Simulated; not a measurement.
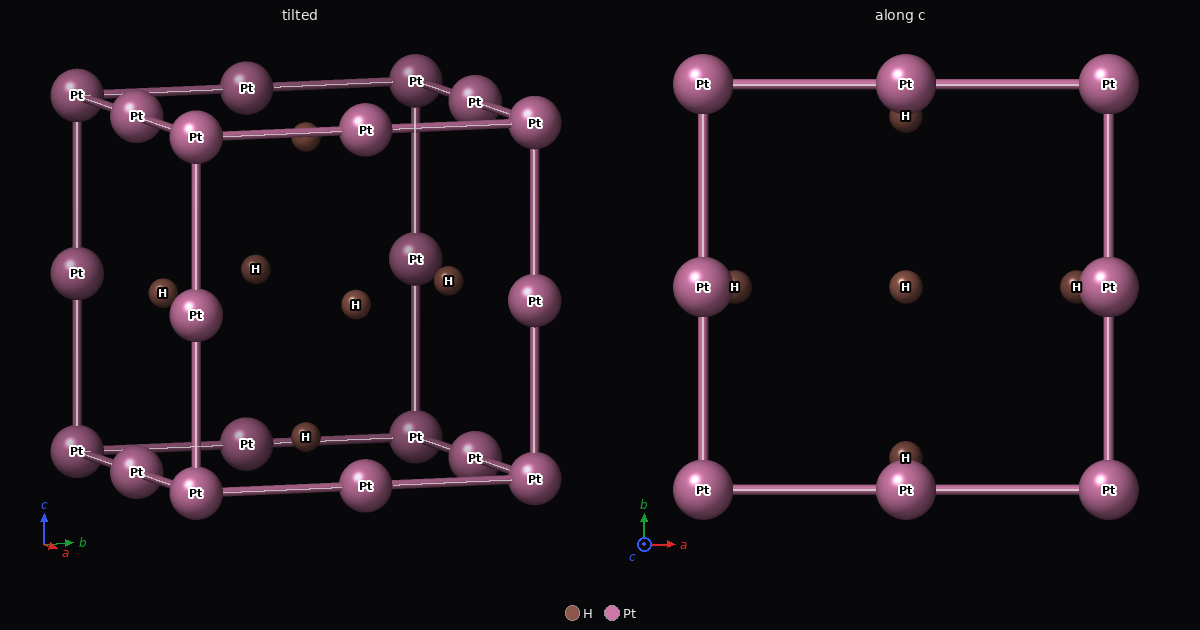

View slightly off an axis and along the c axis, drawn as a ball-and-stick model. Lines trace the edges of the conventional unit cell. Cell: a = 5.06 Å, b = 5.06 Å, c = 5.06 Å, α = 90.00°, β = 90.00°, γ = 90.00°.

Its origin is a random cell made by a generator, so it need not be a real form of the compound. Earlier steps of the study, as a rule a relaxation of our own, may have changed the cell and positions, so they can lie some per cent off the listed ones. A calculation with the program used it as input.

Q: What can be read from this drawing?

A: Chemical formula H3Pt2. The structure has Pm-3m (No. 221) symmetry and a primitive cubic lattice. It has 10 atoms to the cell (6 H, 4 Pt). With all contacts inside bonding distance counted, the coordination numbers are H 1 and Pt 2 to 6 (mean 3.0).

The calculation used DFT PBE, scalar-relativistic, plane waves, PAW, with an energy cutoff of 420 eV, an 8×8×8 mesh of k-points, Gaussian smearing of 0.1 eV, no spin polarisation.

Q: What is the band gap, if any?

A: No gap: in this calculation bands cross the Fermi level.

Q: List the Bader charges.

A: H +0.02 e; Pt -0.25 to +0.05 e.

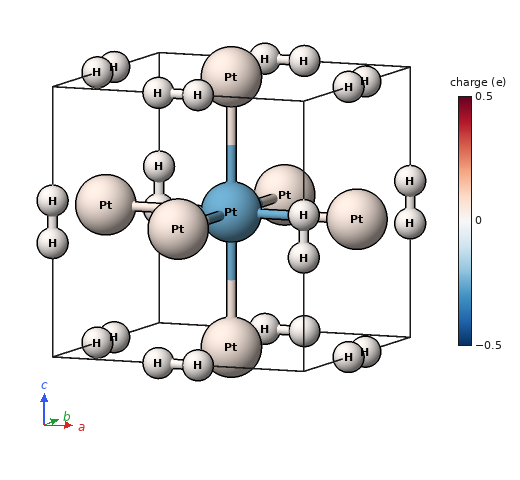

The atoms coloured by those charges. The run's cell of 10 atoms is drawn, so axes and origin can differ from the first picture.

Q: Does this geometry sit at a stationary point of the energy?

A: Yes. All forces vanish to within 0.01 eV/Å. The pressure is 0.0 GPa, close to zero.

The PBE single point behind this (10 atoms in its input) took 4.1 min of wall time on one thread of Arm Neoverse N1, with a peak memory of 0.63 GiB. Launch command: `dft run input.yaml --threads 1 --pin off --max-ram 2560MiB --backend cpu --events-out ev --progress --plain --runs-dir out`. The host was shared, and the program was a development build.
